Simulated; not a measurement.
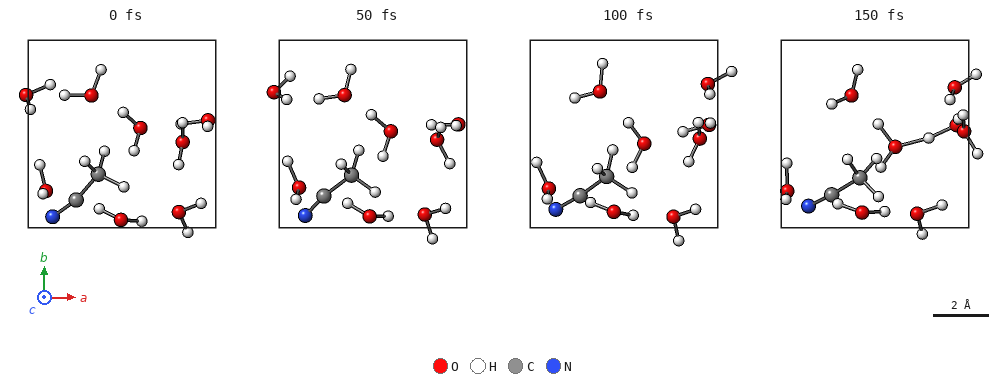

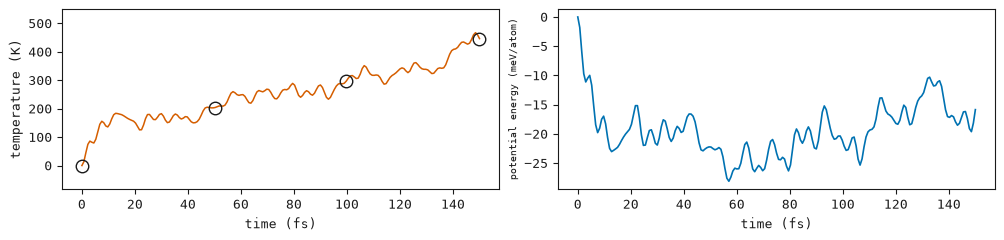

A Born-Oppenheimer molecular dynamics run of a periodic cell with 8 H2O + 1 CH3CN at 0.94 g/cm³, 150 fs long. It starts from the last geometry of an earlier run. Frames and the history of the run. The picture is a ball-and-stick view of the simulation cell, seen along the c axis. Atoms that leave the cell re-enter on the other side.

The calculation used DFT LDA, scalar-relativistic, plane waves, PAW. Settings: plane-wave cutoff 420 eV; k-point mesh 1 × 1 × 1; Fermi-Dirac smearing 0.02 eV; Nosé-Hoover thermostat (NVT); set temperature 400 K; time step 0.75 fs; atoms at rest at the start; thermostat time 100.0 fs.

The input:
```yaml
crystal:
  lattice:
    - [6.889419, 0.0, 0.0]
    - [0.0, 6.889419, 0.0]
    - [0.0, 0.0, 6.889419]
  atoms:
    - { symbol: O, position: [0.59423555, 0.5276087, 0.9309377] }
    - { symbol: H, position: [0.56050252, 0.40658374, 1.0003837] }
    - { symbol: H, position: [0.50244129, 0.61070081, 1.00516434] }
    - { symbol: O, position: [0.95455879, 0.56833033, 0.02987325] }
    - { symbol: H, position: [0.95262997, 0.53610242, 0.1667547] }
    - { symbol: H, position: [0.81072673, 0.5490997, -0.00508385] }
    - { symbol: O, position: [0.09078173, 0.19194218, 0.97328514] }
    - { symbol: H, position: [0.05771343, 0.33124197, 0.97701392] }
    - { symbol: H, position: [0.07502431, 0.1773339, 1.11627677] }
    - { symbol: O, position: [0.79935458, 0.0793191, 0.76154685] }
    - { symbol: H, position: [0.91779421, 0.12588444, 0.84318764] }
    - { symbol: H, position: [0.84729117, -0.02866896, 0.68100744] }
    - { symbol: O, position: [-0.01527129, 0.70346679, 0.64887314] }
    - { symbol: H, position: [0.11377685, 0.75881379, 0.60212077] }
    - { symbol: H, position: [0.00789517, 0.62630949, 0.76463895] }
    - { symbol: O, position: [0.33339873, 0.70075266, 0.16114732] }
    - { symbol: H, position: [0.38445644, 0.83812885, 0.14582653] }
    - { symbol: H, position: [0.18995736, 0.70251079, 0.14375646] }
    - { symbol: O, position: [0.49044389, 0.03772657, 1.03353492] }
    - { symbol: H, position: [0.3752327, 0.09682462, 0.98807251] }
    - { symbol: H, position: [0.60141223, 0.03046051, 0.93129887] }
    - { symbol: O, position: [0.81955694, 0.45247582, 0.37021587] }
    - { symbol: H, position: [0.81891239, 0.55575192, 0.47261829] }
    - { symbol: H, position: [0.79773206, 0.33250088, 0.43869221] }
    - { symbol: C, position: [0.36961509, 0.28115162, 0.54306044] }
    - { symbol: C, position: [0.25185428, 0.14373348, 0.44807045] }
    - { symbol: "N", position: [0.12639253, 0.05432772, 0.37792939] }
    - { symbol: H, position: [0.40258241, 0.40343325, 0.44301092] }
    - { symbol: H, position: [0.29752555, 0.3497626, 0.66425221] }
    - { symbol: H, position: [0.50597491, 0.21381446, 0.59988298] }
basis:
  ecutwfc: 420.0
kpoints:
  mp_grid: { grid: [1, 1, 1] }
hamiltonian:
  xc: lda
scf:
  occupations: { method: fermi_dirac, width: 0.02 }
  lower_state_search: "off"
md:
  timestep: 0.75
  n_steps: 200
  ensemble: nvt_nose_hoover
  temperature: 400.0
  initial_velocities: zero
  seed: 798372
  nose_hoover: { tau: 100.0, chain_length: 1 }
```

Launched with:
```bash
dft run input.yaml --threads 1 --pin off --max-ram 3072MiB --backend cpu --events-out ev --progress --plain --runs-dir out
```

> What do the frames and curves show?

The mean temperature in the second half is 324 K (standard deviation 57 K). The potential energy still changes at the end, so equilibrium isn't shown. The potential energy in the second half lies on average 18.4 meV per atom below the first frame. Root-mean-square distances from the starting positions over the second half, with the common drift of all atoms taken out: O 0.57 Å, H 0.57 Å, N 0.32 Å, C 0.25 Å. The heavy atoms stay within a fraction of a molecule's size of their starting places; so short a run doesn't tell a liquid from a solid. The atoms start at rest, so the thermostat has only the motion that the forces set off to work on.

Limits of the set-up: the periodic images lie only 6.9 Å apart, so the values are limited by the cell's size.

A run of the LDA dynamics calculation behind this (30 atoms in its input) took 1.8 min (wall time) on one thread of AMD EPYC 9R45 (Zen 5). The host was shared, so the time is rough. The program was a development build.
